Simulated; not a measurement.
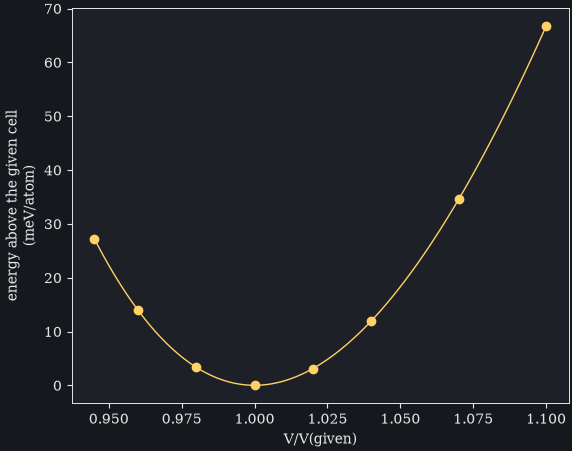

The figure shows the energy above the given cell against V/V(given) for LuSi₂Ru₂, space group I4/mmm (No. 139) (cell built by us, not taken from a database).

Starting cell:
```
CELL_PARAMETERS angstrom
-2.07849 2.07849 4.73934
2.07849 -2.07849 4.73934
2.07849 2.07849 -4.73934
ATOMIC_POSITIONS crystal
Lu 0.00000 0.00000 0.00000
Ru 0.75000 0.25000 0.50000
Ru 0.25000 0.75000 0.50000
Si 0.37015 0.37015 0.00000
Si 0.62985 0.62985 0.00000
```

Method: plane-wave density functional theory, PAW datasets, Gaussian smearing 0.05 eV: equation of state, the given cell scaled in volume with shape and atoms relaxed at each volume (as far as symmetry leaves them free); third-order Birch-Murnaghan fit. Level: PBE, no spin polarisation.

| setting | value |
| --- | --- |
| PAW set | soft_2 |
| wave cutoff | 420 eV |
| k mesh | 10×10×10 |
| symmetry use | detected |

V(given) is 16.38 Å³/atom.

This calculation gives: equilibrium volume 16.38 Å³/atom and bulk modulus 158 GPa.

Now the level changes from PBE to r2SCAN, each curve being scaled from that level's own relaxed cell. The second calculation uses wave cutoff 500.0 eV. Predict the effect.

The equilibrium volume falls from 16.38 to 16.12 Å³/atom (−1.6 %) and the bulk modulus rises from 158 to 169 GPa (+7.0 %).

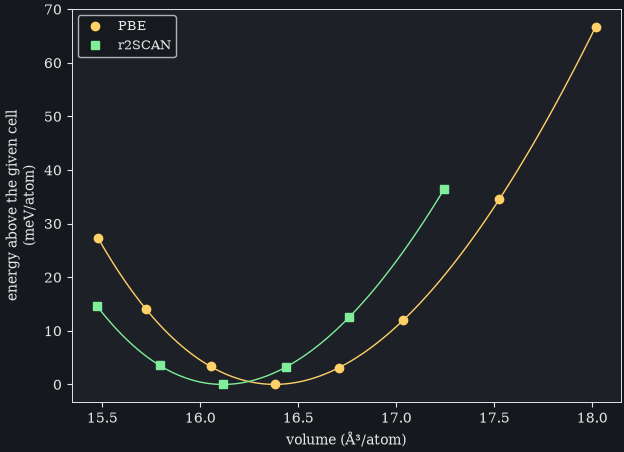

The two results together.

V0 and the bulk modulus come from third-order Birch–Murnaghan fits.

Wall-clock times with 5 atoms in the input, where recorded: PBE fixed-volume relaxation (7 runs), 23 to 30 s each; PBE single point, 38 s; r2SCAN fixed-volume relaxation (5 runs), 47 to 52 s each; r2SCAN single point, 63 s. They ran on 4 threads of Arm Neoverse V1 or Arm Neoverse V2. This isn't a like-for-like benchmark. The hosts were shared, so the times are rough. The program was a development build.
